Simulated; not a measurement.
Consider AlH₃.

```
Al H
1.0
     4.42583    0.00000    0.00000
    -2.21291    3.83288    0.00000
     0.00000    0.00000   11.81419
Al H
6 18
Cartesian
  0.0000 2.5553 1.9691
  0.0000 0.0000 5.9071
  2.2129 1.2776 9.8451
  0.0000 0.0000 0.0000
  2.2129 1.2776 3.9380
  0.0000 2.5553 7.8762
  0.5977 1.2776 0.9845
  2.8106 2.5553 4.9226
  2.8107 0.0000 8.8606
  0.8076 3.7117 0.9845
  0.8076 1.1565 4.9226
  -1.4053 2.4341 8.8606
  -1.4053 2.6764 0.9845
  3.0205 0.1212 4.9226
  0.8076 1.3988 8.8606
  1.6152 0.0000 2.9535
  -0.5977 1.2776 6.8916
  1.6152 2.5553 10.8297
  -0.8076 1.3988 2.9535
  1.4053 2.6764 6.8916
  1.4053 0.1212 10.8297
  1.4053 2.4341 2.9535
  -0.8076 3.7117 6.8916
  3.6182 1.1565 10.8297
```

Space group R-3c; a generated structure, not necessarily the stable one; changed on purpose from its base cell (volume × 0.97, shape and atoms relaxed).

These are results of an electronic-structure code, DFT PBE, scalar-relativistic, plane waves, PAW, not measurements.

> What will maps of the valence pseudo-density and electron localisation function show?

Al–H (1.72 Å): ρ is about 0.32 e/Å³ halfway; the ELF climbs to about 1 towards the hydrogen.

> Metal or insulator at this level of theory?

It is gapped, with a Kohn–Sham gap of 2.4 eV on the k-point mesh (the band edges may lie off the mesh, which would make the gap smaller).

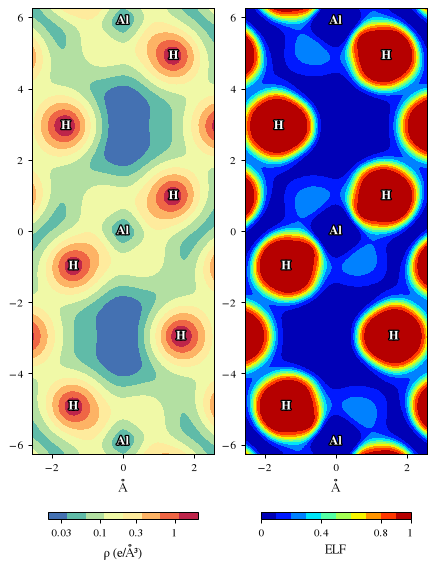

Computed valence pseudo-density and electron localisation function on the (010) plane of the conventional cell, in this order. 

Core electrons are frozen (PAW), and the valence fields are smoothed inside the atomic spheres.

The PBE fixed-volume relaxation behind this (8 atoms in its input) took 8.3 s on one thread of Arm Neoverse V1, with a peak memory of 0.33 GiB. Launch command: `dft run input.yaml --threads 1 --pin off --max-ram 2560MiB --backend cpu --events-out ev --progress --plain --runs-dir out`. The host was shared, and the program was a development build.
